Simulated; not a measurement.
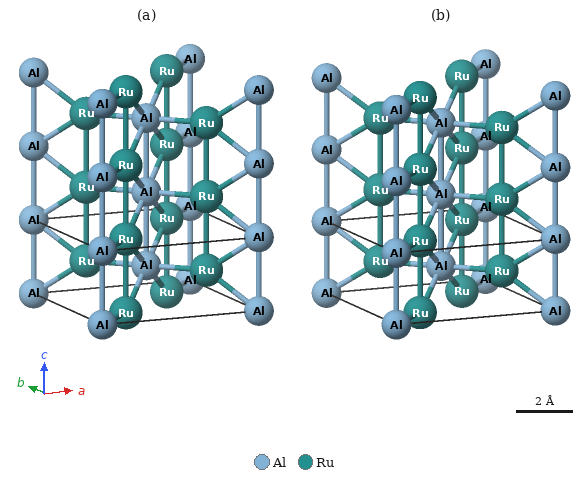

The structure of solid AlRu$_{2}$ (built on the rutile_136 type) before (left) and after (right) a relaxation, at one scale.

The picture is a ball-and-stick view of the cell of the calculation, repeated 1 × 1 × 3 with one cell outlined, seen slightly off an axis.

Case: rutile type (P4_2/mnm, No. 136).

Theory: DFT PBE, scalar-relativistic, plane waves, PAW. Set-up: plane-wave cutoff 420 eV; k-point mesh 6 × 6 × 14; occupations gaussian; smearing width 0.1 eV; no spin polarisation; cell and atoms relaxed; force threshold 0.01 eV/Å; at most 80 steps.

What changed between the two?

Answer. Over 4 accepted moves (6 points after the start) the energy falls by 31.5 meV per cell of the calculation. The largest force component goes from 0.017 to 0.00053 eV/Å. The pressure goes from −0.24 to 0.01 GPa. The line search rejected the trial step at point 2 of the run, counted from 0. At 1 point the geometry stayed and the basis and grid were re-selected for the new cell (energy shift of 0.2 meV per cell of the calculation at most each time). The largest moves relative to the cell, 0.011 Å, are those of Ru atoms. Al stays in place. Cell: a = b 6.131 → 6.230 Å (+1.6 %), c 2.695 → 2.622 Å (−2.7 %). Volume +0.4 %. Among the contacts that change: Ru–Ru 2.695 → 2.622 Å, Al–Al 2.695 → 2.622 Å, Al–Ru 2.315 → 2.342 Å, Al–Ru 2.428 → 2.445 Å. Among the angles between lasting bonds that change: Al–Ru–Al 67.4° → 64.9°. The space group stays P4_2/mnm (No. 136).

The PBE cell relaxation behind this (6 atoms in its input) took 72 s of wall time on one thread of Intel Xeon 6975P-C (Granite Rapids), with a peak memory of 0.58 GiB. Launch command: `dft run input.yaml --threads 1 --pin off --max-ram 2560MiB --backend cpu --events-out ev --progress --plain --runs-dir out`. The host was shared, and the program was a development build.
